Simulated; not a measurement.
**Geometry relaxation of GaP (part 1 of 2)**

- system: GaP (4 atoms in the cell)
- method: DFT PBE, scalar-relativistic, plane waves, PAW, no spin polarisation

The structure was made by a generator, so it may or may not be a known phase.

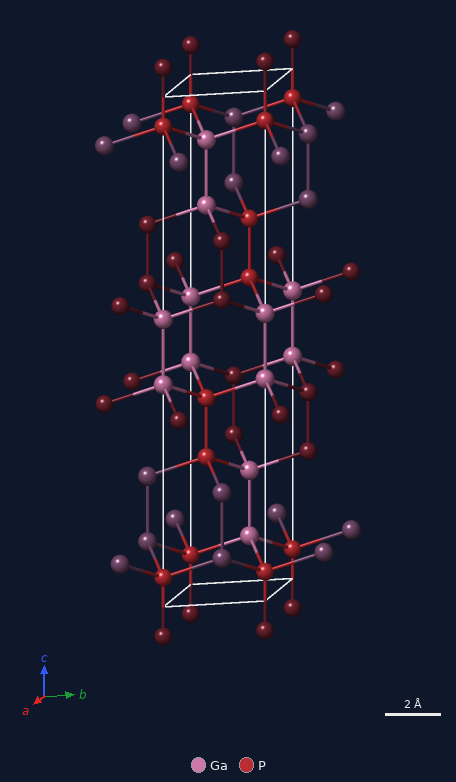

**Figure 1.** The input geometry (ball-and-stick view of the cell 3 times as large as that of the calculation, set on its symmetry axes, seen slightly off an axis; neighbours outside the cell are drawn fainter). Near neighbours in the crystal (not all of them lie inside the picture): Ga has 1 Ga at 2.48 Å and 3 P at 2.40 Å; P has 3 Ga at 2.40 Å and 1 P at 2.23 Å.

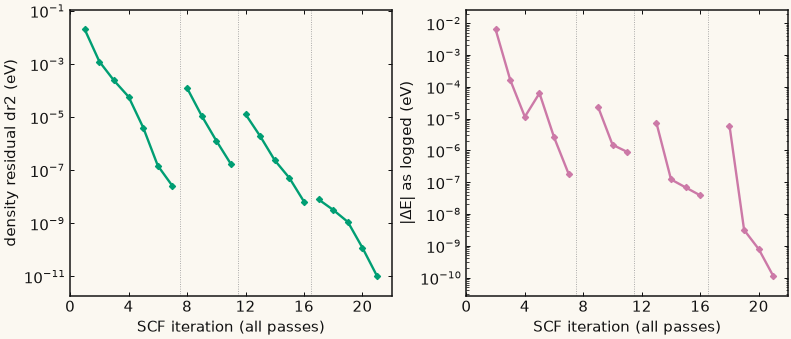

**Figure 2.** Convergence of the self-consistent field: density residual dr2 and size of the energy change against the SCF iteration. The dotted lines part the SCF passes of the relaxation: geometry steps, rejected trials and re-solves on a re-selected basis. The passes take 7, 4, 5 and 5 iterations.

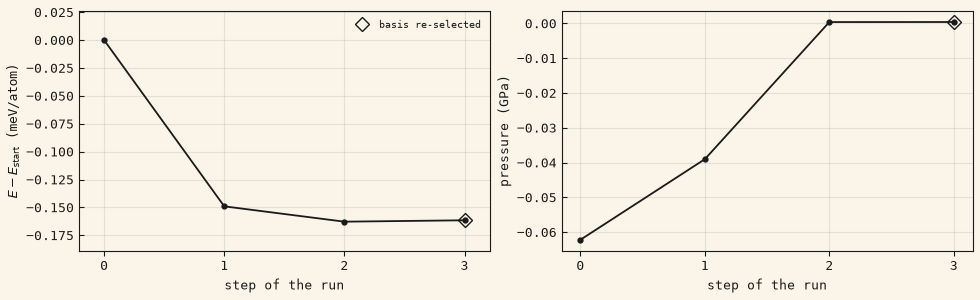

**Figure 3.** Progress of the relaxation, step by step (the first geometry is step 0 here and step 1 in the log). The largest moves relative to the cell, 0.005 Å, are those of P3 and P4. Largest moves by element: P 0.005 Å, Ga 0.004 Å. Among the contacts that change: Ga1–Ga2 2.477 → 2.487 Å, P3–P4 2.228 → 2.221 Å. The space group stays R-3m (No. 166). The energy falls by 0.2 meV per atom in 2 geometry steps. Largest force component: 0.08 eV/Å at the start, 0.0044 eV/Å at the end. Pressure: −0.06 GPa at the start and 0.00 GPa at the end. A last SCF at the same geometry on a re-selected plane-wave basis shifts the energy by +0.0 meV per atom. (Atoms are counted from 1 in the order of the input.)

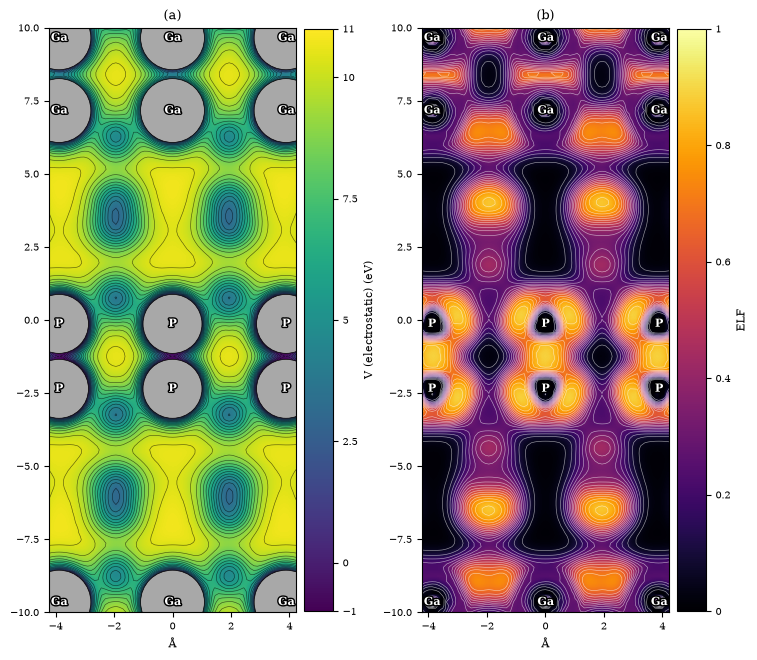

**Figure 4.** (a) electrostatic potential energy of an electron; (b) ELF on the (100) plane of the conventional cell. Grey discs, where drawn, cover atomic cores. The plane passes through Ga and P nuclei. P–P (2.22 Å): the ELF peaks at about 0.90 between the atoms, which marks localised, shared-pair bonding. Ga–Ga (2.49 Å): the ELF peaks at about 0.70 between the atoms. Outside the cores the potential energy rises away from the atoms and is highest about 2.3 Å from the nearest atoms; outside the discs it spans about 11 eV, and its zero is arbitrary. The plotted fields are those of the smooth pseudo-waves, so they aren't physical inside the PAW spheres.

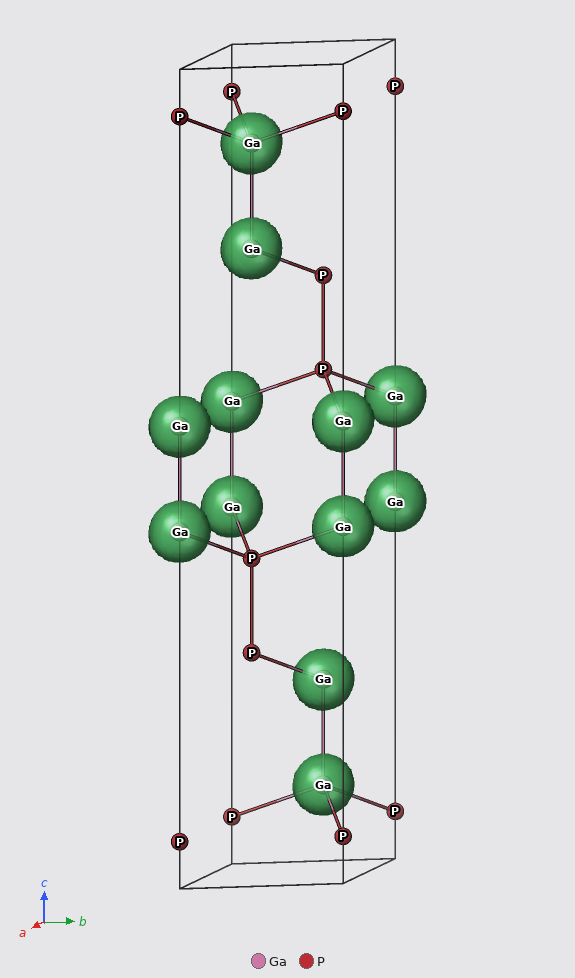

**Figure 5.** Isosurface of the valence pseudo-density at 1 e/Å³ (green), seen slightly off an axis. Sticks mark near contacts. The outline is the cell set on symmetry axes. At this value the density breaks into separate islands; it holds about 50 % of the electrons treated as valence (semicore included). It is pinched off along the P–P (2.22 Å), Ga–P (2.40 Å) and Ga–Ga (2.49 Å) contacts. On the grid the lowest density along these lines, outside the cores, is 0.75 e/Å³ (P–P, 2.22 Å), 0.49 e/Å³ (Ga–P, 2.40 Å) and 0.42 e/Å³ (Ga–Ga, 2.49 Å).

The input that produced these results follows, with the program's output.

### The input
```yaml
crystal:
  lattice:
    - [1.9432876699, 1.1219576593, 6.4296152397]
    - [-1.9432876699, 1.1219576593, 6.4296152397]
    - [0.0, -2.2439153187, 6.4296152397]
  atoms:
    - { symbol: Ga, position: [0.5642130252, 0.5642130252, 0.5642130252] }
    - { symbol: Ga, position: [0.4357869748, 0.4357869748, 0.4357869748] }
    - { symbol: P, position: [0.9422348688, 0.9422348688, 0.9422348688] }
    - { symbol: P, position: [0.0577651312, 0.0577651312, 0.0577651312] }
basis:
  ecutwfc: 420
kpoints:
  mp_grid: { grid: [12, 12, 12] }
hamiltonian:
  xc: pbe
scf:
  occupations: { method: gaussian, width: 0.02 }
output:
  forces: true
  stress: true
  eigenvalues: true
  write_density: true
  write_potential: true
  elf: true
  volumetric_format: npy
relax:
  adjacent_minimum: "off"
  f_tol: 0.01
  max_steps: 80
  cell: { stress_tol: 0.05 }
```

Run as:
```bash
dft run input.yaml --threads 1 --pin off --max-ram 2560MiB --backend cpu --events-out ev --progress --plain --runs-dir out
```

### What the program printed
```
basis.fft_grid_basis auto: the FFT boxes are laid along the combinations [[1, -1, 0], [0, 1, 0], [0, -1, 1]] of the cell's own vectors, 3.887, 6.810 and 3.887 Å long. The dense box has 27×48×27 points. Along the cell's own vectors, as sized, it would have 48×48×48, 3.16 times as many. Of the 12 symmetry operations that the crystal satisfies within crystal.symmetry.tolerance (time reversal apart; of a slab, those that keep its plane) the dense box along the cell's own vectors carries 12, and the one as laid loses 8 of those. basis.fft_grid_basis: typed keeps the cell's own vectors: state it where this run's energies or levels are differenced outside the engine with another run's, or held beside a run that keeps those vectors. Those combinations have planes normal to reciprocal vector 3, as the cell's own vectors have. Each planar average written beside output.write_density, output.write_potential has a row for each plane of the box: 27. The volumetric files lie along those combinations, not along the cell's own vectors: a cube or XSF file states them, and fields.json those of NumPy files.
Engine: dft, x86_64-unknown-linux-gnu
Pseudopotentials: kind: paw
Pseudopotential: Ga, paw, valence charge 13, recommended cutoff 420 eV (normal), Ga.paw
Pseudopotential: P, paw, valence charge 5, recommended cutoff 420 eV (normal), P.paw
Functional definition: PBE
  parameter kappa = 0.804
  parameter beta = 0.06672455060314922
  exchange = pbe_x(kappa = kappa, mu = beta*pi^2/3)
  correlation = pbe_c(beta = beta)
Crystal: 4 atoms, lattice volume = 84.110 Å³
Basis set: ecut = 420 eV, 1677 PW (Γ), FFT grids on a1−a2, a2, −a2+a3, exchange–correlation on 54×96×54 points (8 copies of the dense FFT grid, shifted against one another)
Bands: 22, of which v1, the nominal top of the filled ones, is band 18 counted from 1 (17 counted from 0)
Symmetry: 12 space group operations
Space group: R-3m (ITA 166), of the structure as read, at distance tolerance 4.4e-5 Å
k-points: 189 of 1728
Non-local potential: Ga, projectors of the file, l = 0: 2, l = 1: 2, l = 2: 3, l = 3: 1
Non-local potential: P, projectors of the file, l = 0: 2, l = 1: 2, l = 2: 2
PAW form: soft (Blöchl's): semilocal exchange-correlation on the pseudo side does not see the compensation charge
PAW one-centre angular grid: Ga, 590 points (default); XC on 64 Gauss nodes
PAW one-centre angular grid: P, 110 points (default); XC on 64 Gauss nodes
Initial density: superposition of atomic densities (neutral atoms: chi_scale 0, normalization atom), corrected by the library's trained network
Initial wavefunctions: pseudopotential atomic-orbital guess
Functional: x = pbe(κ = 0.804, μ = 0.2195149727645171), c = pbe(β = 0.06672455060314922)
SCF iter   1: F=—  HF=-9078.602325 eV  |F-HF|=—  |Δ(HF+E_count)|=         —  Δρ=2.68e-3  dr2=1.97e-2  ethr=1.77e-3  ⟨swp⟩=6.8  Hψ=21842  notcnv=0
preconditioner: auto → Resta (q_TF=auto, 2.368 Å⁻¹)  ε∞=4.2  [insulator: Δε(μ)=0.763 eV  Ē_g=13.615 eV  σ=0.020 eV  W_gap=1.00  n_scr=22 (ndim 8)  ℏωp=24.3 eV  f_vac=0.015  D(μ)=0.00/eV (n_scr^D=0)  ε∞_Penn≈4.2]
SCF iter   2: F=—  HF=-9078.595977 eV  |F-HF|=—  |Δ(HF+E_count)|=   6.35e-3  Δρ=1.08e-3  dr2=1.22e-3  ethr=5.47e-5  ⟨swp⟩=3.9  Hψ=10932  notcnv=0
SCF iter   3: F=—  HF=-9078.595813 eV  |F-HF|=—  |Δ(HF+E_count)|=   1.64e-4  Δρ=4.92e-4  dr2=2.36e-4  ethr=3.39e-6  ⟨swp⟩=2.0  Hψ=7918  notcnv=0
SCF iter   4: F=—  HF=-9078.595824 eV  |F-HF|=—  |Δ(HF+E_count)|=   1.14e-5  Δρ=2.46e-4  dr2=5.77e-5  ethr=6.55e-7  ⟨swp⟩=2.0  Hψ=7560  notcnv=0
SCF iter   5: F=—  HF=-9078.595887 eV  |F-HF|=—  |Δ(HF+E_count)|=   6.29e-5  Δρ=6.46e-5  dr2=3.99e-6  ethr=1.60e-7  ⟨swp⟩=2.5  Hψ=6997  notcnv=0
SCF iter   6: F=—  HF=-9078.595890 eV  |F-HF|=—  |Δ(HF+E_count)|=   2.57e-6  Δρ=1.61e-5  dr2=1.46e-7  ethr=1.11e-8  ⟨swp⟩=2.0  Hψ=7571  notcnv=0
SCF iter   7: F=-9078.595890 eV  HF=-9078.595890 eV  |F-HF|=1.66e-8  |Δ(HF+E_count)|=   1.80e-7  Δρ=7.49e-6  dr2=2.53e-8  ethr=2.78e-10  ⟨swp⟩=11.6  Hψ=31717  notcnv=0
SCF 1 converged in 7 iterations: F = -9078.595890 eV  dr2 = 2.53e-8
  greatest PAW one-centre occupation: 0.994 electrons in one spin orbital (limit 2), on the Ga atom at site 1 (counted from 0), in its partial waves of l = 2
relax step   1: F+E_penalty+E_count = -9078.59588975 eV  Δ(F+E_penalty+E_count) = +0.000e0 eV  max|allowed force component| = 7.983e-2 eV/Å  Δτ_max = 0.0000 Å  P = -0.062 GPa  Ω = 84.110 Å³  (7 SCF iters, dr2 threshold 1.00e-7 eV, accepted)
Crystal: 4 atoms, lattice volume = 84.119 Å³
Initial density: handed on by an earlier stage of this run
Initial wavefunctions: those handed on with the density
iter 1 solved again at ethr=3.09e-7 eV; its pass at ethr=3.10e-3 eV (dr2=1.11e-4 eV) is discarded
```

Time and hardware: the PBE cell relaxation behind this (4 atoms in its input) took 56 s of wall time on one thread of Intel Xeon Platinum 8488C (Sapphire Rapids), with a peak memory of 0.63 GiB. The host was shared, and the program was a development build.
